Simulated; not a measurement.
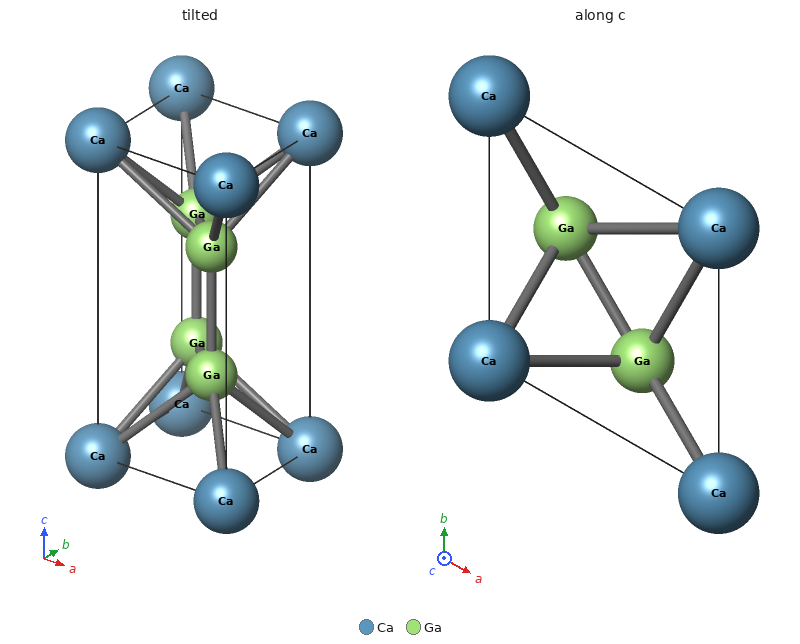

A ball-and-stick rendering, viewed slightly off an axis and along the c axis. The lines enclose the conventional unit cell; boundary atoms appear with their images. Cell: a = 4.40 Å, b = 4.40 Å, c = 6.74 Å, α = 90.00°, β = 90.00°, γ = 120.00°.

The structure comes from a random cell made by a generator, so it need not be a real form of the compound. Earlier steps of the study may have refined or changed the cell and positions. It went into a calculation with the program.

Q: In words:

A: Formula: CaGa₄. Space group P6/mmm (No. 191), lattice primitive hexagonal. Atoms per cell: 5 (1 Ca, 4 Ga). Every Ca atom has twelve Ga at about 3.2 Å as neighbours. Each Ga is bonded to four Ga and three Ca (about 2.5 to 2.7 Å to Ga, 3.2 Å to Ca). The bonds build a three-dimensional framework.

Run with DFT PBE, scalar-relativistic, plane waves, PAW and these settings: an energy cutoff of 420 eV, k-points on a 12×12×6 grid, Gaussian smearing of 0.1 eV, no spin polarisation.

Q: What does the calculation say: metal or gapped?

A: No gap: in this calculation bands cross the Fermi level.

Q: What are the atomic charges by Bader's partition?

A: Ca +1.32 e; Ga -0.33 e.

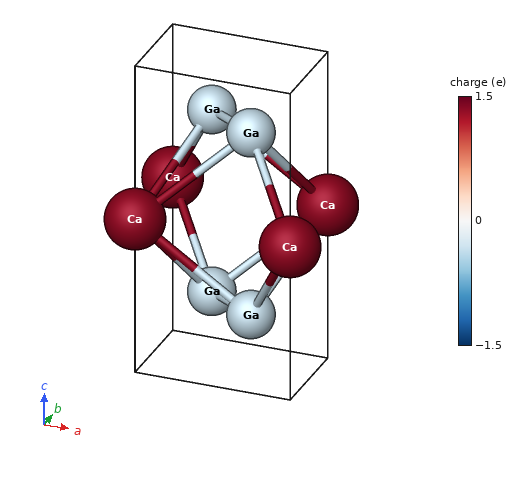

The atoms coloured by those charges. The run's cell of 5 atoms is drawn, so axes and origin can differ from the first picture.

Q: Is the structure relaxed at this level of theory?

A: Yes. All forces vanish to within 0.01 eV/Å. The pressure is 0.0 GPa, close to zero.

Time and hardware: the PBE single point behind this (5 atoms in its input) took 93 s of wall time on one thread of Arm Neoverse V1, with a peak memory of 0.65 GiB. The command was `dft run input.yaml --threads 1 --pin off --max-ram 2560MiB --backend cpu --events-out ev --progress --plain --runs-dir out`. The host was shared, so the time is rough. The program was a development build.
